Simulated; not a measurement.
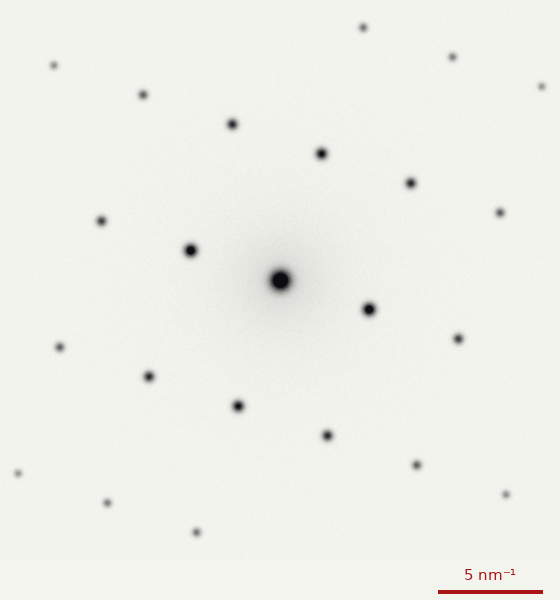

Simulated selected-area electron diffraction pattern (100 kV, kinematic approximation, thin crystal, B = 0.8 Å² for all atoms).

It belongs to Ir, space group Im-3m (No. 229), a = 3.121 Å. Structure: the geometry relaxed with DFT, revPBE, plane waves (420 eV) with PAW, scalar-relativistic; the starting structure was generated, so it need not be a known form of this composition.

```json
{"atom": "Ir", "site": "2a", "symmetry": "m-3m", "x": "0.0000", "y": "0.0000", "z": "0.0000"}
```

Determine the zone axis from the geometry of the pattern.

Answer. The spots form a rectangular net whose two shortest vectors correspond to d = 2.21 Å and 1.56 Å, 90.0° apart. They index as 1 -1 0 and 0 0 2, so the zone axis is ±[110] (or an equivalent direction of <110>).

Which reflections of this zone are missing, and why?

Answer. The lattice centring (I) removes all reflections that break h + k + l = 2n.

List the strongest reflections.

Answer. Strongest reflections with d > 0.80 Å, one of each family (|F|² from tabulated Gaussian fits of the electron scattering factors, times a small damping for the curvature of the Ewald sphere):

```csv
hkl,d (Å),I (strongest = 100)
1 -1 0,2.207,100
0 0 2,1.561,51
1 -1 2,1.274,31
2 -2 0,1.104,21
2 -2 2,0.901,11
```

The revPBE relaxation behind this took 4.3 s of wall time on 2 threads (processor not recorded). The program was a development build.
